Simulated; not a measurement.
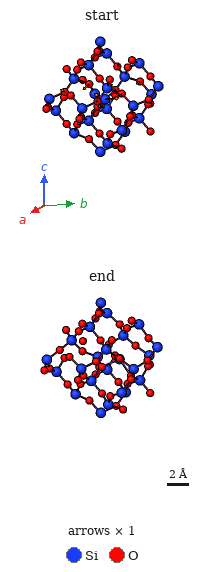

The structure of a defect cell of composition Si₅₅O₁₀₈ (cell charge +2) before (top) and after (bottom) a relaxation, at one scale. The orange arrows give the displacements, at their true length.

A ball-and-stick model of the atoms within 5.8 Å of the atom that moves most (axes of the cell of the calculation (origin shifted)), seen slightly off an axis.

All numbers below come from DFT, PBEsol, PAW, plane waves. (plane-wave cutoff 420 eV; k-point mesh 1 × 1 × 1; mesh shifted by (0.25, 0.25, 0.25); no spin polarisation; atoms relaxed in a fixed cell; force threshold 0.03 eV/Å; at most 80 steps)

### Summarise the run.

Over 26 accepted moves (28 points after the start) the energy falls by 36.736 eV per cell of the calculation. The largest force component goes from 76 to 0.023 eV/Å. The line search rejected the trial steps at points 10, 23 of the run, counted from 0. The atom that moves furthest is a Si atom (1.52 Å roughly along [1 2 0]). By element the largest moves are Si 1.52 Å, O 0.92 Å. The lattice vectors keep their values. Near-neighbour distances that change, for instance: O–Si 2.385 → 4.013 Å, O–Si 3.118 → 1.894 Å, O–Si 3.230 → 2.038 Å, Si–Si 3.819 → 2.707 Å. New near contacts form, among them: O–Si (2.36 → 1.61 Å), O–Si (2.66 → 1.76 Å), O–Si (3.12 → 1.89 Å), O–Si (3.23 → 2.04 Å). Near contacts open, among them: O–Si (1.65 → 2.51 Å). Among the angles between lasting bonds that change: O–Si–O 150.1° → 114.3°, Si–O–Si 165.3° → 136.9°, O–Si–O 109.6° → 88.7°. The run took 37 s on 1 × NVIDIA GB200 with 8 threads of Arm Neoverse-V2, peak memory 2.2 GiB.

Limits of the set-up: the cell is charged, on a uniform background, and energies carry no finite-size correction.
